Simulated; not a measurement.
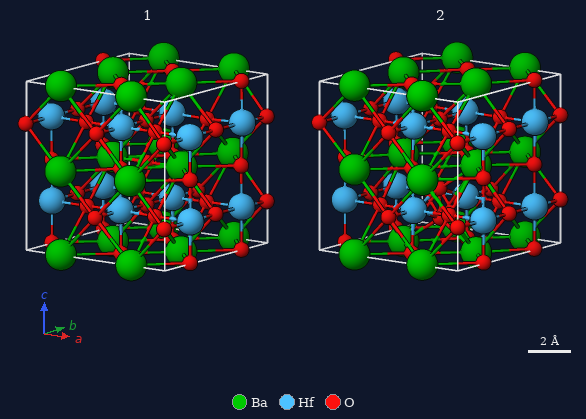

Two geometries of a defect cell of composition Ba$_{8}$Hf$_{8}$O$_{25}$, drawn at one scale. One is the start of a relaxation, the other its converged end. Style: ball-and-stick. Shown: the cell of the calculation (origin shifted), from a free direction.

Theory: DFT, PBEsol, PAW, plane waves. (plane-wave cutoff 420 eV; k-point mesh 1 × 1 × 1; mesh shifted by (0.25, 0.25, 0.25); no spin polarisation; atoms relaxed in a fixed cell; force threshold 0.03 eV/Å; at most 80 steps)

Which geometry has the lower energy?

Structure 2 is the relaxed one. Over 12 accepted moves (14 points after the start) the energy falls by 5.441 eV per cell of the calculation. Largest force component: 5.3 eV/Å at the start, 0.0085 eV/Å at the end. The line search rejected the trial steps at points 8, 12 of the run, counted from 0. An O atom moves most: 1.29 Å along −c. By element the largest moves are O 1.29 Å, Ba 0.18 Å, Hf 0.09 Å. The cell stays as it was. Near-neighbour distances that change, for instance: Ba–O 4.617 → 3.595 Å, Ba–O 4.644 → 3.629 Å, Hf–O 2.925 → 2.225 Å, Ba–O 2.948 → 3.629 Å. New near contacts form: Hf–O (2.92 → 2.23 Å), Hf–O (2.92 → 2.24 Å). Bond angles that change, for instance: Ba–O–Ba 178.8° → 113.8°, Hf–O–Hf 177.9° → 142.1°, Ba–O–Ba 89.7° → 113.7°.

Limits of the set-up: the periodic images lie only 8.3 Å apart, so the values are limited by the cell's size.

The PBEsol relaxation behind this (41 atoms in its input) took 94 s (wall time) on 8 threads of Intel Xeon 6975P-C. Command: `dft run in.yaml --threads 8 --pin off --max-ram 13300MiB --runs-dir r --events-out ev --progress --plain`. The host was shared with other jobs. The program was a development build.
